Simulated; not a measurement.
# Geometry relaxation of AlP (part 1 of 2)

The run: geometry relaxation of AlP (P6₃/mmc, 4 atoms in the cell). Method and program: DFT, PBE, PAW with the program's default frozen-core files, scalar-relativistic, no spin polarisation.

The structure was built on a prototype by a generator; it need not be a known phase. Its volume is 0.62 times that of the source entry. It belongs to a series of runs on one base structure; here: NiAs relaxed under pressure, PAW files. Figures and captions count atoms from 1; the log counts them from 0 in places.

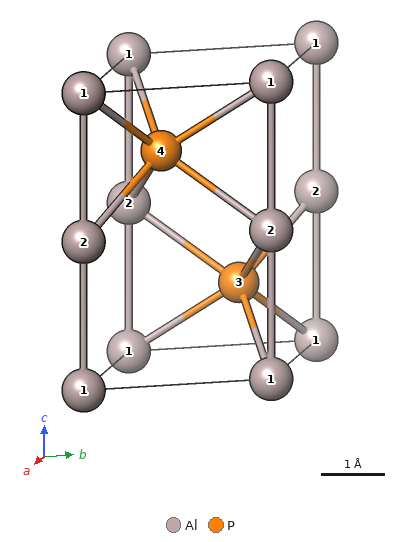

The starting structure (ball-and-stick view of the cell of the calculation, seen slightly off an axis; atoms are numbered from 1 in the order of the input). Near neighbours in the crystal (not all of them lie inside the picture): Al has 2 Al at 2.41 Å and 6 P at 2.16 Å; P has 6 Al at 2.16 Å.

## Input
```yaml
crystal:
  lattice:
    - [3.1108705957, 0.0, 0.0]
    - [-1.5554352979, 2.6940929638, 0.0]
    - [0.0, 0.0, 4.8218494234]
  atoms:
    - { symbol: Al, position: [0.0, 0.0, 0.0] }
    - { symbol: Al, position: [0.0, 0.0, 0.5] }
    - { symbol: P, position: [0.3333333333, 0.6666666667, 0.25] }
    - { symbol: P, position: [0.6666666667, 0.3333333333, 0.75] }
kpoints:
  mp_grid: { grid: [13, 13, 7] }
scf:
  occupations: { method: fermi_dirac, width: 0.05 }
hamiltonian:
  xc: pbe
  pseudopotentials: { kind: paw }
output:
  forces: true
  stress: true
  eigenvalues: true
  write_density: true
  write_potential: true
  elf: true
  volumetric_format: npy
relax:
  f_tol: 0.005
  max_steps: 40
  cell: { p_target: 130.0, stress_tol: 0.065 }
```

Hardware: 1 thread of Intel Xeon (Sapphire Rapids), 64 GiB of memory available, shared host.

Run as:
```bash
dft run input.yaml --threads 1 --pin off --max-ram 3584MiB --backend cpu --events-out ev --progress --plain --runs-dir out
```

## The program's output
```
Engine: dft, x86_64-unknown-linux-gnu
Pseudopotentials: kind: paw
Pseudopotential: Al, paw, valence charge 3, recommended cutoff 420 eV (normal), Al.paw
Pseudopotential: P, paw, valence charge 5, recommended cutoff 420 eV (normal), P.paw
Functional definition: PBE
  parameter kappa = 0.804
  parameter beta = 0.06672455060314922
  exchange = pbe_x(kappa = kappa, mu = beta*pi^2/3)
  correlation = pbe_c(beta = beta)
Crystal: 4 atoms, lattice volume = 40.412 Å³
Basis set: ecut = 420 eV, 797 PW (Γ), exchange–correlation on 48×48×72 points (8 copies of the dense FFT grid, shifted against one another)
Bands: 12, of which v1, the nominal top of the filled ones, is band 8 counted from 1 (7 counted from 0)
Symmetry: 24 space group operations
Space group: P63/mmc (ITA 194), of the structure as read, at distance tolerance 3.4e-5 Å
k-points: 84 of 1183
Non-local potential: Al, projectors of the file, l = 0: 2, l = 1: 2, l = 2: 1
Non-local potential: P, projectors of the file, l = 0: 2, l = 1: 2, l = 2: 2
PAW form: soft (Blöchl's): semilocal exchange-correlation on the pseudo side does not see the compensation charge
PAW one-centre angular grid: Al, 110 points (default); XC on 64 Gauss nodes
PAW one-centre angular grid: P, 110 points (default); XC on 64 Gauss nodes
Initial density: superposition of atomic densities (neutral atoms: chi_scale 0, normalization atom), corrected by the library's trained network
Initial wavefunctions: pseudopotential atomic-orbital guess
Functional: x = pbe(κ = 0.804, μ = 0.2195149727645171), c = pbe(β = 0.06672455060314922)
SCF iter   1: F=—  HF=-2581.180537 eV  |F-HF|=—  |Δ(HF+E_count)|=         —  Δρ=4.37e-3  dr2=3.86e-3  ethr=1.77e-3  ⟨swp⟩=7.6  Hψ=8350  notcnv=0
preconditioner: auto → none  [metal: Δε(μ)=0.101 eV  Ē_g=10.862 eV  σ=0.050 eV  W_gap=0.42  n_scr=8 (ndim 8)  ℏωp=23.4 eV  f_vac=0.000  D(μ)=0.43/eV (n_scr^D=2)  sad-step TF]
SCF iter   2: F=—  HF=-2581.179914 eV  |F-HF|=—  |Δ(HF+E_count)|=   6.24e-4  Δρ=2.43e-3  dr2=1.10e-3  ethr=2.41e-5  ⟨swp⟩=2.1  Hψ=2083  notcnv=0
SCF iter   3: F=—  HF=-2581.179847 eV  |F-HF|=—  |Δ(HF+E_count)|=   6.64e-5  Δρ=3.24e-4  dr2=5.24e-5  ethr=6.89e-6  ⟨swp⟩=2.1  Hψ=1681  notcnv=0
SCF iter   4: F=—  HF=-2581.179916 eV  |F-HF|=—  |Δ(HF+E_count)|=   6.87e-5  Δρ=7.07e-5  dr2=1.85e-6  ethr=3.28e-7  ⟨swp⟩=2.7  Hψ=1700  notcnv=0
SCF iter   5: F=—  HF=-2581.179915 eV  |F-HF|=—  |Δ(HF+E_count)|=   9.47e-7  Δρ=1.83e-5  dr2=1.70e-7  ethr=1.16e-8  ⟨swp⟩=2.0  Hψ=1664  notcnv=0
SCF iter   6: F=-2581.179915 eV  HF=-2581.179915 eV  |F-HF|=7.21e-9  |Δ(HF+E_count)|=   6.87e-8  Δρ=4.53e-6  dr2=1.05e-8  ethr=6.25e-10  ⟨swp⟩=8.6  Hψ=6679  notcnv=0
SCF 1 converged in 6 iterations: F = -2581.179915 eV  dr2 = 1.05e-8
  greatest PAW one-centre occupation: 0.815 electrons in one spin orbital (limit 2), on the P atom at site 3 (counted from 0), in its partial waves of l = 0
relax step   1: F+E_penalty+E_count = -2581.17991511 eV  Δ(F+E_penalty+E_count) = +0.000e0 eV  max|allowed force component| = 2.868e-16 eV/Å  Δτ_max = 0.0000 Å  P = +129.036 GPa  Ω = 40.412 Å³  (6 SCF iters, dr2 threshold 1.00e-7 eV, accepted)
Crystal: 4 atoms, lattice volume = 40.237 Å³
Basis set: ecut = 420 eV, 773 PW (Γ), exchange–correlation on 48×48×72 points (8 copies of the dense FFT grid, shifted against one another)
Initial density: handed on by an earlier stage of this run
Initial wavefunctions: those handed on with the density
iter 1 solved again at ethr=1.22e-5 eV; its pass at ethr=3.10e-3 eV (dr2=1.95e-3 eV) is discarded
SCF iter   1: F=—  HF=-2581.070252 eV  |F-HF|=—  |Δ(HF+E_count)|=         —  Δρ=2.47e-3  dr2=1.93e-3  ethr=1.22e-5  ⟨swp⟩=1.3  Hψ=8181  notcnv=0
preconditioner: auto → none  [metal: Δε(μ)=0.064 eV  Ē_g=10.861 eV  σ=0.050 eV  W_gap=0.31  n_scr=2 (ndim 8)  ℏωp=23.4 eV  f_vac=0.000  D(μ)=0.56/eV (n_scr^D=2)]
SCF iter   2: F=—  HF=-2581.069690 eV  |F-HF|=—  |Δ(HF+E_count)|=   5.62e-4  Δρ=9.12e-4  dr2=1.72e-4  ethr=1.20e-5  ⟨swp⟩=2.1  Hψ=1679  notcnv=0
SCF iter   3: F=—  HF=-2581.069752 eV  |F-HF|=—  |Δ(HF+E_count)|=   6.20e-5  Δρ=2.13e-4  dr2=7.45e-6  ethr=1.07e-6  ⟨swp⟩=2.0  Hψ=1624  notcnv=0
SCF iter   4: F=-2581.069754 eV  HF=-2581.069754 eV  |F-HF|=1.41e-8  |Δ(HF+E_count)|=   1.94e-6  Δρ=2.10e-5  dr2=8.22e-8  ethr=2.50e-9  ⟨swp⟩=8.5  Hψ=7918  notcnv=0
SCF 2 converged in 4 iterations: F = -2581.069754 eV  dr2 = 8.22e-8
  greatest PAW one-centre occupation: 0.816 electrons in one spin orbital (limit 2), on the P atom at site 3 (counted from 0), in its partial waves of l = 0
relax step   2: F+E_penalty+E_count = -2581.06975359 eV  Δ(F+E_penalty+E_count) = +1.102e-1 eV  max|allowed force component| = 1.804e-16 eV/Å  Δτ_max = 0.0000 Å  P = +130.977 GPa  Ω = 40.237 Å³  energy of the carried Pulay correction = +1.316e-4 eV  (4 SCF iters, dr2 threshold 4.00e-7 eV, accepted)
Crystal: 4 atoms, lattice volume = 40.324 Å³
Basis set: ecut = 420 eV, 785 PW (Γ), exchange–correlation on 48×48×72 points (8 copies of the dense FFT grid, shifted against one another)
iter 1 solved again at ethr=2.34e-5 eV; its pass at ethr=3.10e-3 eV (dr2=3.75e-3 eV) is discarded
SCF iter   1: F=—  HF=-2581.164456 eV  |F-HF|=—  |Δ(HF+E_count)|=         —  Δρ=3.57e-3  dr2=3.69e-3  ethr=2.34e-5  ⟨swp⟩=1.3  Hψ=8211  notcnv=0
preconditioner: auto → none  [metal: Δε(μ)=0.058 eV  Ē_g=10.827 eV  σ=0.050 eV  W_gap=0.27  n_scr=2 (ndim 8)  ℏωp=23.4 eV  f_vac=0.000  D(μ)=0.53/eV (n_scr^D=2)]
SCF iter   2: F=—  HF=-2581.163392 eV  |F-HF|=—  |Δ(HF+E_count)|=   1.06e-3  Δρ=1.40e-3  dr2=4.11e-4  ethr=2.31e-5  ⟨swp⟩=2.0  Hψ=1643  notcnv=0
SCF iter   3: F=—  HF=-2581.163340 eV  |F-HF|=—  |Δ(HF+E_count)|=   5.18e-5  Δρ=2.57e-4  dr2=1.15e-5  ethr=2.57e-6  ⟨swp⟩=2.0  Hψ=1648  notcnv=0
SCF iter   4: F=—  HF=-2581.163382 eV  |F-HF|=—  |Δ(HF+E_count)|=   4.12e-5  Δρ=2.46e-5  dr2=1.43e-7  ethr=2.50e-9  ⟨swp⟩=8.6  Hψ=8052  notcnv=0
SCF iter   5: F=-2581.163382 eV  HF=-2581.163382 eV  |F-HF|=7.29e-10  |Δ(HF+E_count)|=   4.58e-9  Δρ=2.86e-6  dr2=1.55e-9  ethr=8.94e-10  ⟨swp⟩=5.9  Hψ=6033  notcnv=0
SCF 3 converged in 5 iterations: F = -2581.163382 eV  dr2 = 1.55e-9
relax step   3: F+E_penalty+E_count = -2581.16338156 eV  Δ(F+E_penalty+E_count) = -9.363e-2 eV  max|allowed force component| = 3.007e-16 eV/Å  Δτ_max = 0.0000 Å  P = +129.490 GPa  Ω = 40.324 Å³  energy of the carried Pulay correction = +1.485e-4 eV  (5 SCF iters, dr2 threshold 4.00e-7 eV, accepted)
Crystal: 4 atoms, lattice volume = 40.210 Å³
Basis set: ecut = 420 eV, 761 PW (Γ), exchange–correlation on 48×48×72 points (8 copies of the dense FFT grid, shifted against one another)
iter 1 solved again at ethr=7.94e-6 eV; its pass at ethr=3.10e-3 eV (dr2=1.27e-3 eV) is discarded
SCF iter   1: F=—  HF=-2581.069187 eV  |F-HF|=—  |Δ(HF+E_count)|=         —  Δρ=2.16e-3  dr2=1.26e-3  ethr=7.94e-6  ⟨swp⟩=1.3  Hψ=8280  notcnv=0
preconditioner: auto → none  [metal: Δε(μ)=0.012 eV  Ē_g=10.823 eV  σ=0.050 eV  W_gap=0.06  n_scr=2 (ndim 8)  ℏωp=23.4 eV  f_vac=0.000  D(μ)=0.51/eV (n_scr^D=2)]
SCF iter   2: F=—  HF=-2581.068925 eV  |F-HF|=—  |Δ(HF+E_count)|=   2.61e-4  Δρ=9.25e-4  dr2=1.87e-4  ethr=7.85e-6  ⟨swp⟩=1.3  Hψ=1148  notcnv=0
SCF iter   3: F=—  HF=-2581.068906 eV  |F-HF|=—  |Δ(HF+E_count)|=   1.92e-5  Δρ=1.18e-4  dr2=2.37e-6  ethr=1.17e-6  ⟨swp⟩=2.0  Hψ=1533  notcnv=0
iter 4 did not close the SCF: its close was put off for the readings that it lacked (scf_convergence_deferred on its scf_iter line)
SCF iter   4: F=-2581.068907 eV  HF=-2581.068907 eV  |F-HF|=2.13e-9  |Δ(HF+E_count)|=   6.52e-7  Δρ=8.74e-6  dr2=1.96e-8  ethr=1.48e-8  ⟨swp⟩=1.8  Hψ=1422  notcnv=0
iter 5 did not close the SCF: its close was put off for the readings that it lacked (scf_convergence_deferred on its scf_iter line)
SCF iter   5: F=-2581.068907 eV  HF=-2581.068907 eV  |F-HF|=2.14e-11  |Δ(HF+E_count)|=   1.15e-9  Δρ=1.24e-6  dr2=3.02e-10  ethr=1.22e-10  ⟨swp⟩=2.4  Hψ=1669  notcnv=0
SCF iter   6: F=-2581.068907 eV  HF=-2581.068907 eV  |F-HF|=2.27e-12  |Δ(HF+E_count)|=  7.96e-11  Δρ=1.99e-7  dr2=4.93e-12  ethr=1.89e-12  ⟨swp⟩=4.6  Hψ=5489  notcnv=0
SCF 4 converged in 6 iterations: F = -2581.068907 eV  dr2 = 4.93e-12
relax step   4: F+E_penalty+E_count = -2581.06890696 eV  Δ(F+E_penalty+E_count) = +9.447e-2 eV  max|allowed force component| = 1.110e-16 eV/Å  Δτ_max = 0.0000 Å  P = +130.505 GPa  Ω = 40.210 Å³  energy of the carried Pulay correction = +2.552e-4 eV  (6 SCF iters, dr2 threshold 4.00e-7 eV, rejected (line search))
Crystal: 4 atoms, lattice volume = 40.271 Å³
iter 1 solved again at ethr=2.85e-6 eV; its pass at ethr=3.10e-3 eV (dr2=4.57e-4 eV) is discarded
SCF iter   1: F=—  HF=-2581.123081 eV  |F-HF|=—  |Δ(HF+E_count)|=         —  Δρ=1.23e-3  dr2=4.10e-4  ethr=2.85e-6  ⟨swp⟩=2.1  Hψ=8072  notcnv=0
preconditioner: auto → none  [metal: Δε(μ)=0.065 eV  Ē_g=10.826 eV  σ=0.050 eV  W_gap=0.31  n_scr=2 (ndim 8)  ℏωp=23.4 eV  f_vac=0.000  D(μ)=0.48/eV (n_scr^D=2)]
SCF iter   2: F=—  HF=-2581.122992 eV  |F-HF|=—  |Δ(HF+E_count)|=   8.85e-5  Δρ=5.20e-4  dr2=5.77e-5  ethr=2.56e-6  ⟨swp⟩=2.0  Hψ=1481  notcnv=0
SCF iter   3: F=—  HF=-2581.123010 eV  |F-HF|=—  |Δ(HF+E_count)|=   1.79e-5  Δρ=8.01e-5  dr2=1.08e-6  ethr=3.61e-7  ⟨swp⟩=2.0  Hψ=1560  notcnv=0
SCF iter   4: F=—  HF=-2581.123011 eV  |F-HF|=—  |Δ(HF+E_count)|=   9.96e-7  Δρ=8.89e-6  dr2=1.56e-8  ethr=6.76e-9  ⟨swp⟩=1.3  Hψ=1102  notcnv=0
SCF iter   5: F=—  HF=-2581.123011 eV  |F-HF|=—  |Δ(HF+E_count)|=   4.18e-9  Δρ=1.01e-6  dr2=1.71e-10  ethr=9.78e-11  ⟨swp⟩=2.5  Hψ=1690  notcnv=0
SCF iter   6: F=-2581.123011 eV  HF=-2581.123011 eV  |F-HF|=3.18e-12  |Δ(HF+E_count)|=  8.96e-11  Δρ=1.60e-7  dr2=2.96e-12  ethr=1.00e-12  ⟨swp⟩=6.2  Hψ=4693  notcnv=0
SCF 5 converged in 6 iterations: F = -2581.123011 eV  dr2 = 2.96e-12
relax step   5: F+E_penalty+E_count = -2581.12301099 eV  Δ(F+E_penalty+E_count) = +4.037e-2 eV  max|allowed force component| = 1.758e-16 eV/Å  Δτ_max = 0.0000 Å  P = +129.962 GPa  Ω = 40.271 Å³  energy of the carried Pulay correction = +1.965e-4 eV  (6 SCF iters, accepted)
Crystal: 4 atoms, lattice volume = 40.269 Å³
iter 1 solved again at ethr=1.15e-9 eV; its pass at ethr=3.10e-3 eV (dr2=1.84e-7 eV) is discarded
SCF iter   1: F=—  HF=-2581.120620 eV  |F-HF|=—  |Δ(HF+E_count)|=         —  Δρ=2.36e-5  dr2=1.73e-7  ethr=1.15e-9  ⟨swp⟩=2.5  Hψ=7812  notcnv=0
preconditioner: auto → none  [metal: Δε(μ)=0.063 eV  Ē_g=10.827 eV  σ=0.050 eV  W_gap=0.30  n_scr=2 (ndim 8)  ℏωp=23.4 eV  f_vac=0.000  D(μ)=0.48/eV (n_scr^D=2)]
SCF iter   2: F=—  HF=-2581.120641 eV  |F-HF|=—  |Δ(HF+E_count)|=   2.12e-5  Δρ=9.48e-6  dr2=2.13e-8  ethr=1.08e-9  ⟨swp⟩=2.1  Hψ=1603  notcnv=0
SCF iter   3: F=-2581.120641 eV  HF=-2581.120641 eV  |F-HF|=2.18e-10  |Δ(HF+E_count)|=   5.34e-9  Δρ=1.91e-6  dr2=7.80e-10  ethr=9.71e-11  ⟨swp⟩=7.2  Hψ=5176  notcnv=0
SCF 6 converged in 3 iterations: F = -2581.120641 eV  dr2 = 7.80e-10
relax step   6: F+E_penalty+E_count = -2581.12064117 eV  Δ(F+E_penalty+E_count) = +2.370e-3 eV  max|allowed force component| = 1.850e-16 eV/Å  Δτ_max = 0.0000 Å  P = +130.003 GPa  Ω = 40.269 Å³  energy of the carried Pulay correction = +1.975e-4 eV  (3 SCF iters, dr2 threshold 1.55e-8 eV, accepted)
Initial wavefunctions: pseudopotential atomic-orbital guess (no wavefunctions were taken with the density)
iter 1 solved again at ethr=1.90e-7 eV; its pass at ethr=3.10e-3 eV (dr2=3.03e-5 eV) is discarded
SCF iter   1: F=—  HF=-2581.120950 eV  |F-HF|=—  |Δ(HF+E_count)|=         —  Δρ=6.74e-5  dr2=1.56e-7  ethr=1.90e-7  ⟨swp⟩=3.1  Hψ=11156  notcnv=0
SCF iter   2: F=—  HF=-2581.120972 eV  |F-HF|=—  |Δ(HF+E_count)|=   2.25e-5  Δρ=3.45e-5  dr2=4.24e-8  ethr=9.73e-10  ⟨swp⟩=2.0  Hψ=1655  notcnv=0
SCF iter   3: F=—  HF=-2581.120972 eV  |F-HF|=—  |Δ(HF+E_count)|=   3.57e-7  Δρ=2.35e-6  dr2=2.39e-9  ethr=2.65e-10  ⟨swp⟩=2.1  Hψ=1649  notcnv=0
SCF iter   4: F=—  HF=-2581.120972 eV  |F-HF|=—  |Δ(HF+E_count)|=  6.98e-10  Δρ=5.90e-7  dr2=1.25e-10  ethr=1.49e-11  ⟨swp⟩=2.5  Hψ=1710  notcnv=0
SCF iter   5: F=-2581.120972 eV  HF=-2581.120972 eV  |F-HF|=1.36e-12  |Δ(HF+E_count)|=  1.77e-11  Δρ=1.75e-7  dr2=6.93e-12  ethr=1.00e-12  ⟨swp⟩=6.7  Hψ=5267  notcnv=0
SCF 7 converged in 5 iterations: F = -2581.120972 eV  dr2 = 6.93e-12
relax step   7: F+E_penalty+E_count = -2581.12097243 eV  Δ(F+E_penalty+E_count) = -3.313e-4 eV  max|allowed force component| = 2.405e-16 eV/Å  Δτ_max = 0.0000 Å  P = +130.018 GPa  Ω = 40.269 Å³  stress off target by 9.42e-2 GPa  SCF on the basis re-selected at this cell (its energy is not comparable with the rows above)  (5 SCF iters)
basis re-selected at this cell: Δ(F+E_penalty+E_count) = -3.313e-4 eV, ΔP = +0.015 GPa vs the last step (what re-selecting the basis moved, of the pressure what is left beyond the Pulay correction that the steps carried, after the strain that the cell walked since its last selection, with what the two solves' SCF thresholds leave and, on support functions, any second-order correction that the steps lacked; it is no measure of the basis error at this ecutwfc). This SCF's stress stands 9.42e-2 GPa from its target on what of the cell is left free (relax.cell.stress_tol is 6.50e-2 GPa) and its largest allowed force component is 2.41e-16 eV/Å (relax.f_tol is 5.00e-3 eV/Å): not within both, so this SCF does not close the relaxation
iter 1 solved again at ethr=2.56e-9 eV; its pass at ethr=3.10e-3 eV (dr2=4.09e-7 eV) is discarded
SCF iter   1: F=—  HF=-2581.121405 eV  |F-HF|=—  |Δ(HF+E_count)|=         —  Δρ=3.72e-5  dr2=3.69e-7  ethr=2.56e-9  ⟨swp⟩=2.2  Hψ=7832  notcnv=0
preconditioner: auto → none  [metal: Δε(μ)=0.064 eV  Ē_g=10.826 eV  σ=0.050 eV  W_gap=0.30  n_scr=2 (ndim 8)  ℏωp=23.4 eV  f_vac=0.000  D(μ)=0.48/eV (n_scr^D=2)]
SCF iter   2: F=—  HF=-2581.121425 eV  |F-HF|=—  |Δ(HF+E_count)|=   2.07e-5  Δρ=1.62e-5  dr2=6.42e-8  ethr=2.31e-9  ⟨swp⟩=2.4  Hψ=1665  notcnv=0
SCF iter   3: F=-2581.121425 eV  HF=-2581.121425 eV  |F-HF|=3.28e-10  |Δ(HF+E_count)|=   1.11e-8  Δρ=1.70e-6  dr2=1.00e-9  ethr=1.39e-10  ⟨swp⟩=7.5  Hψ=5504  notcnv=0
SCF 8 converged in 3 iterations: F = -2581.121425 eV  dr2 = 1.00e-9
relax step   8: F+E_penalty+E_count = -2581.12142534 eV  Δ(F+E_penalty+E_count) = -4.529e-4 eV  max|allowed force component| = 1.850e-16 eV/Å  Δτ_max = 0.0000 Å  P = +130.003 GPa  Ω = 40.269 Å³  energy of the carried Pulay correction = +6.154e-8 eV  (3 SCF iters, dr2 threshold 2.22e-8 eV, accepted)
iter 1 solved again at ethr=1.78e-7 eV; its pass at ethr=3.10e-3 eV (dr2=2.85e-5 eV) is discarded
SCF iter   1: F=—  HF=-2581.121405 eV  |F-HF|=—  |Δ(HF+E_count)|=         —  Δρ=3.79e-6  dr2=5.02e-9  ethr=1.78e-7  ⟨swp⟩=3.1  Hψ=11168  notcnv=0
eigensolver tolerance schedule: the retry pair's looser diagonalisation over-reported the residual by 5669.83 of it (diagonalisation noise at 0.48 of the residual, at the tolerance the schedule requests for it); recorded, not acted on — ethr = c·dr2/N_el stays at c = 1.0e-1
SCF iter   2: F=—  HF=-2581.121427 eV  |F-HF|=—  |Δ(HF+E_count)|=   2.17e-5  Δρ=1.35e-6  dr2=6.05e-10  ethr=3.14e-11  ⟨swp⟩=3.2  Hψ=2155  notcnv=0
SCF iter   3: F=—  HF=-2581.121427 eV  |F-HF|=—  |Δ(HF+E_count)|=  1.16e-10  Δρ=7.21e-7  dr2=1.27e-10  ethr=3.78e-12  ⟨swp⟩=2.1  Hψ=1606  notcnv=0
SCF iter   4: F=-2581.121427 eV  HF=-2581.121427 eV  |F-HF|=9.09e-13  |Δ(HF+E_count)|=  1.55e-11  Δρ=7.40e-8  dr2=1.70e-12  ethr=1.00e-12  ⟨swp⟩=6.8  Hψ=5437  notcnv=0
SCF 9 converged in 4 iterations: F = -2581.121427 eV  dr2 = 1.70e-12
relax step   9: F+E_penalty+E_count = -2581.12142680 eV  Δ(F+E_penalty+E_count) = -1.463e-6 eV  max|allowed force component| = 2.220e-16 eV/Å  Δτ_max = 0.0000 Å  P = +130.003 GPa  Ω = 40.269 Å³  stress off target by 3.22e-3 GPa  SCF on the basis re-selected at this cell (its energy is not comparable with the rows above)  (4 SCF iters)
```

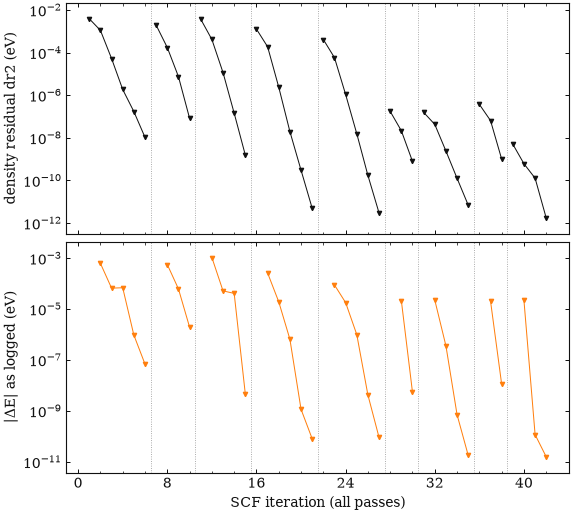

Convergence of the self-consistent field: density residual dr2 and size of the energy change against the SCF iteration. The dotted lines part the SCF passes of the relaxation: geometry steps, rejected trials and re-solves on a re-selected basis. The 9 passes take 3 to 6 iterations each, 42 in all.

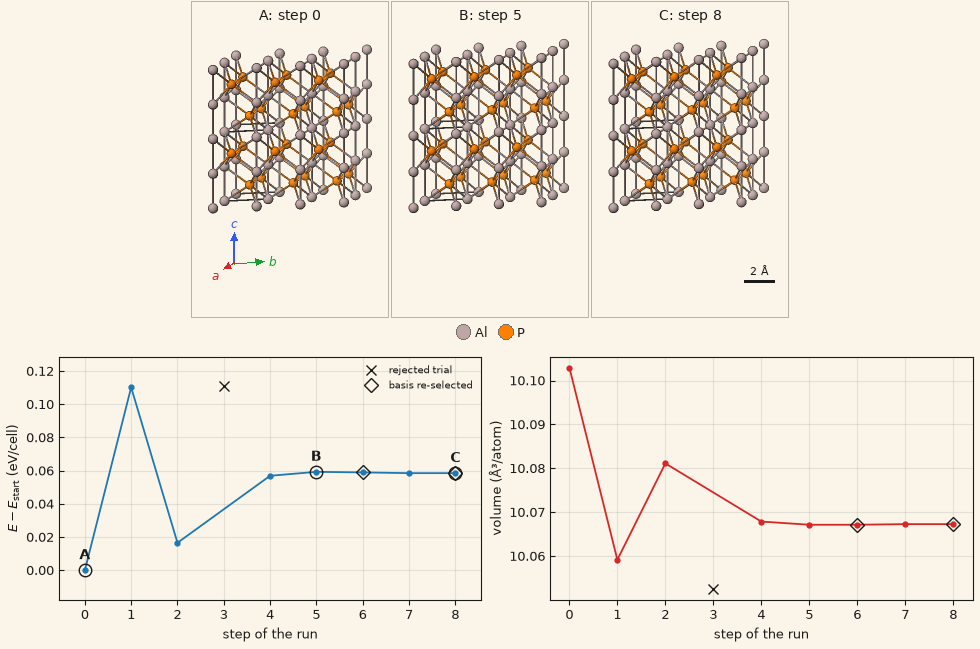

Frames of the relaxation (ball-and-stick view of the cell of the calculation, repeated 2 × 3 × 2, seen slightly off an axis) above the curves, on which the letters mark them (the first geometry is step 0 here and step 1 in the log).

The run behind this (4 atoms in its input) took 18 s of wall time on one thread of Intel Xeon Platinum 8488C (Sapphire Rapids). The machine was shared with other jobs. The program was a development build.
